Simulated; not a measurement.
System: FeSi16 (cell with a defect).

The calculation's input:

```
crystal:
  lattice:
    - [0.0, 5.43, 5.43]
    - [5.43, 0.0, 5.43]
    - [5.43, 5.43, 0.0]
  atoms:
    - { symbol: Si, position: [0.0, 0.0, 0.0] }
    - { symbol: Si, position: [0.125, 0.125, 0.125] }
    - { symbol: Si, position: [0.0, 0.0, 0.5] }
    - { symbol: Si, position: [0.125, 0.125, 0.625] }
    - { symbol: Si, position: [0.0, 0.5, 0.0] }
    - { symbol: Si, position: [0.125, 0.625, 0.125] }
    - { symbol: Si, position: [0.0, 0.5, 0.5] }
    - { symbol: Si, position: [0.125, 0.625, 0.625] }
    - { symbol: Si, position: [0.5, 0.0, 0.0] }
    - { symbol: Si, position: [0.625, 0.125, 0.125] }
    - { symbol: Si, position: [0.5, 0.0, 0.5] }
    - { symbol: Si, position: [0.625, 0.125, 0.625] }
    - { symbol: Si, position: [0.5, 0.5, 0.0] }
    - { symbol: Si, position: [0.625, 0.625, 0.125] }
    - { symbol: Si, position: [0.5, 0.5, 0.5] }
    - { symbol: Si, position: [0.625, 0.625, 0.625] }
    - { symbol: Fe, position: [0.7539237, 0.7477372, 0.2544057], spin: 2.5 }
magnetization:
  spin_polarized: true
basis:
  ecutwfc: 420.0
kpoints:
  mp_grid: { grid: [2, 2, 2] }
hamiltonian:
  xc: pbe
  pseudopotentials: { kind: paw, paw: { folder: soft_1 } }
scf:
  occupations: { method: fermi_dirac, width: 0.02 }
  lower_state_search: "off"
relax:
  f_tol: 0.03
  max_steps: 60
  adjacent_minimum: "off"
output:
  write_density: true
  write_potential: true
  elf: true
  volumetric_format: npy
```

Command:

```sh
dft run input.yaml --threads 2 --pin off --max-ram 5120MiB --backend cpu --events-out ev --progress --plain --runs-dir out
```

The fields are those of the run's last geometry, not of the input's.

The SCF solution may not be the lowest one; PAW files of the earlier set (soft_1); spin-polarised.

Method: DFT PBE, scalar-relativistic, plane waves, PAW.

Question: What can the converged valence pseudo-density, electron localisation function and spin density tell about the bonding?

Answer: Si–Si (2.35 Å): ρ at the midpoint is about 0.58 e/Å³; the ELF peaks at about 0.95 between the atoms.
Fe–Si (2.37 Å): the density is about 0.44 e/Å³ at the midpoint; the ELF peaks at about 0.60 in the valence shell of Si, 0.9 Å from its nucleus, and is about 0.45 at the midpoint.
Si–Si (2.39 Å): ρ is about 0.52 e/Å³ halfway; the ELF peaks at about 0.90 between the atoms.
Fe–Si (2.67 Å): the density is about 0.29 e/Å³ at the midpoint; the ELF peaks at about 0.65 in the valence shell of Si, 1.0 Å from its nucleus, and is about 0.40 at the midpoint.
The largest spin moments sit on Fe: +1.7 μB in one cell of 17 atoms: a single local moment. The cell of the calculation (17 atoms) carries 2.1 μB of net spin moment.

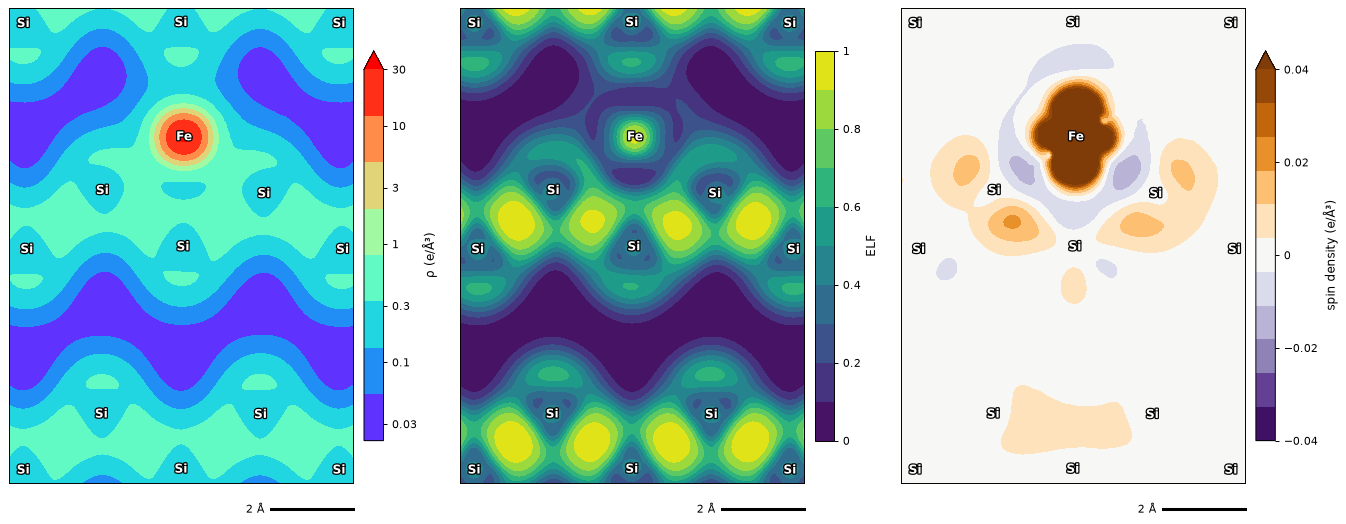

Computed valence pseudo-density, electron localisation function and spin density on the (11̄0) plane of the calculation cell, in this order. 

Time and hardware: the PBE relaxation behind this (17 atoms in its input) took 2.6 min of wall time on 2 threads of Arm Neoverse V2, with a peak memory of 0.74 GiB. The host was shared, so the time is rough. The program was a development build.
